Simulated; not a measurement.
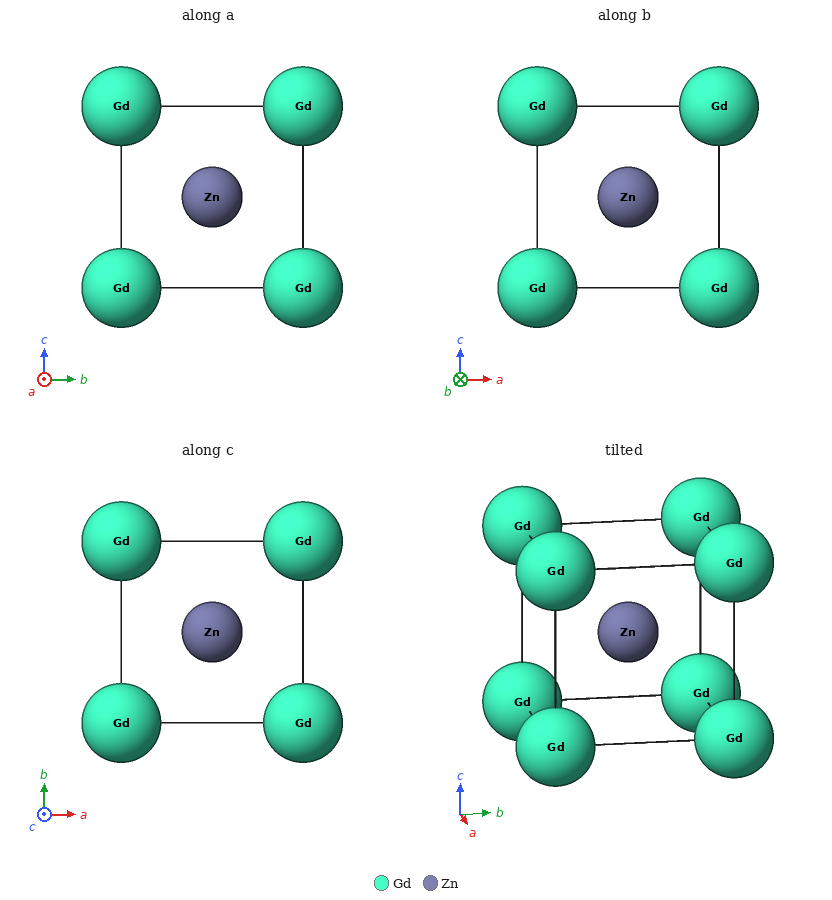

A spheres-only rendering, viewed along the a axis, along the b axis, along the c axis and slightly off an axis. Atoms at the boundary of the conventional unit cell (the box) are drawn once for each face, edge or corner they touch.

Lattice parameters: a = 3.6180 Å, b = 3.6180 Å, c = 3.6180 Å, α = 90.000°, β = 90.000°, γ = 90.000°.

Q: Reconstruct the structure as a CIF with its space group and independent sites.

A:
```cif
data_structure
_symmetry_space_group_name_H-M 'P m -3 m'
_symmetry_Int_Tables_number 221
_cell_length_a 3.6180
_cell_length_b 3.6180
_cell_length_c 3.6180
_cell_angle_alpha 90.000
_cell_angle_beta 90.000
_cell_angle_gamma 90.000
_cell_volume 47.36
loop_
_atom_site_label
_atom_site_type_symbol
_atom_site_symmetry_multiplicity
_atom_site_Wyckoff_symbol
_atom_site_fract_x
_atom_site_fract_y
_atom_site_fract_z
_atom_site_occupancy
Gd1 Gd 1 a 0.0000 0.0000 0.0000 1
Zn1 Zn 1 b 0.5000 0.5000 0.5000 1
```

It goes back to a structure type known for this compound. Earlier steps of the study may have refined or changed the cell and positions. It went into a calculation with the program.

The PBE+U single point with spin-orbit coupling behind this (2 atoms in its input) took 42 s of wall time on 4 threads of Intel Xeon Platinum 8259CL (Skylake/Cascade Lake), with a peak memory of 1 GiB. The host was shared, so the time is rough. The program was a development build.
